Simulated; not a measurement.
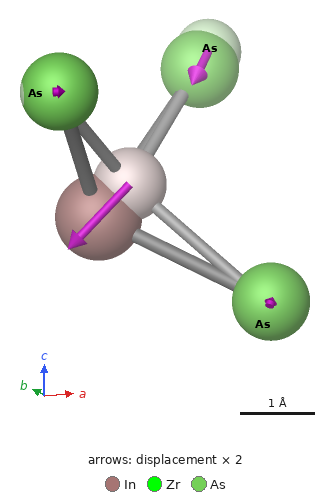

This is a relaxation of a defect cell of composition In$_{31}$ZrAs$_{31}$. The starting structure is drawn faded, the final one solid; purple arrows show the displacements, 2 times their true length.

Style: ball-and-stick. Shown: the atoms within 4.2 Å of the atom that moves most (axes of the cell of the calculation (origin shifted)), slightly off an axis.

Level of theory: DFT, PBEsol, PAW, plane waves. (plane-wave cutoff 420 eV; k-point mesh 1 × 1 × 1; mesh shifted by (0.25, 0.25, 0.25); no spin polarisation; atoms relaxed in a fixed cell; force threshold 0.03 eV/Å; at most 80 steps)

### What happened in the run?

The largest move is that of an In atom, 0.61 Å along [−1 0 −1]. Largest moves by element: In 0.61 Å, Zr 0.53 Å, As 0.34 Å. The cell stays as it was. Among the contacts that change: As–In 2.671 → 2.831 Å, As–In 2.608 → 2.703 Å, As–In 2.633 → 2.710 Å. Bond angles that change, for instance: As–In–As 109.0° → 91.7°, As–In–As 110.3° → 102.7°. After 6 geometry steps the energy has fallen by 1.450 eV per cell of the calculation. Largest force component: 0.66 eV/Å at the start, 0.022 eV/Å at the end. Cost: 11 s on 1 × NVIDIA GB200 with 8 threads of Arm Neoverse-V2, peak memory 2.2 GiB.
